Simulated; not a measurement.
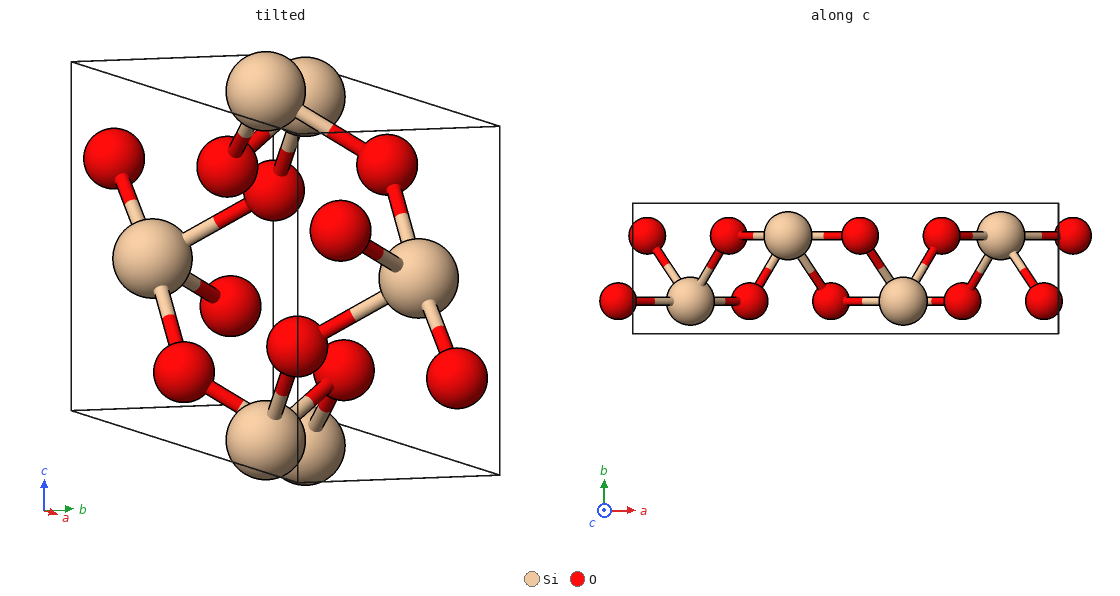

A ball-and-stick rendering, viewed slightly off an axis and along the c axis. The parallelepiped is the conventional unit cell.

SiO₂, space group Pnma (No. 62), a = 8.767 Å, b = 2.693 Å, c = 4.425 Å, α = 90.00°, β = 90.00°, γ = 90.00°. The starting point was a structure type filled with these elements by a generator (whether the compound takes this form wasn't checked). Earlier steps of the study may have refined or changed the cell and positions. It went into a calculation with the program.

This one geometry was computed with an electronic-structure code (DFT, plane waves, PAW) at three levels of theory: r2SCAN, LDA and PBE.

Question: Which level gives the highest pressure at this volume, and what does that say about its equilibrium volume?

Answer: Highest: PBE (0.0 GPa), which points to the largest equilibrium volume. Lowest, with the smallest volume: LDA (-12.5 GPa). Levels within 0.5 GPa of each other can't be told apart.

Question: How does the band gap change with the level of theory?

Answer: LDA: a gap of 5.56 eV, direct; PBE: a gap of 5.62 eV, direct; r2SCAN: a gap of 6.49 eV, direct.

Question: Collect the results in a table.

Answer:
| level | cutoff (eV) | k-mesh of the run's cell | gap (eV) | pressure (GPa) |
| --- | --- | --- | --- | --- |
| r2SCAN | 500 | 4×8×6 | 6.49 | -8.9 |
| LDA | 420 | 4×8×6 | 5.56 | -12.5 |
| PBE | 420 | 4×8×6 | 5.62 | 0.0 |

Gaps are taken on the k-mesh, the band path or extra points of each run.

Wall times with 12 atoms in the input: PBE single point, 1.8 min; LDA single point, 1.9 min; r2SCAN single point, 3.3 min. They ran on one thread of Arm Neoverse V1. Launch command: `dft run input.yaml --threads 1 --pin off --max-ram 2560MiB --backend cpu --events-out ev --progress --plain --runs-dir out`. The times give a sense of scale, and aren't a controlled comparison. The hosts were shared, and the program was a development build.
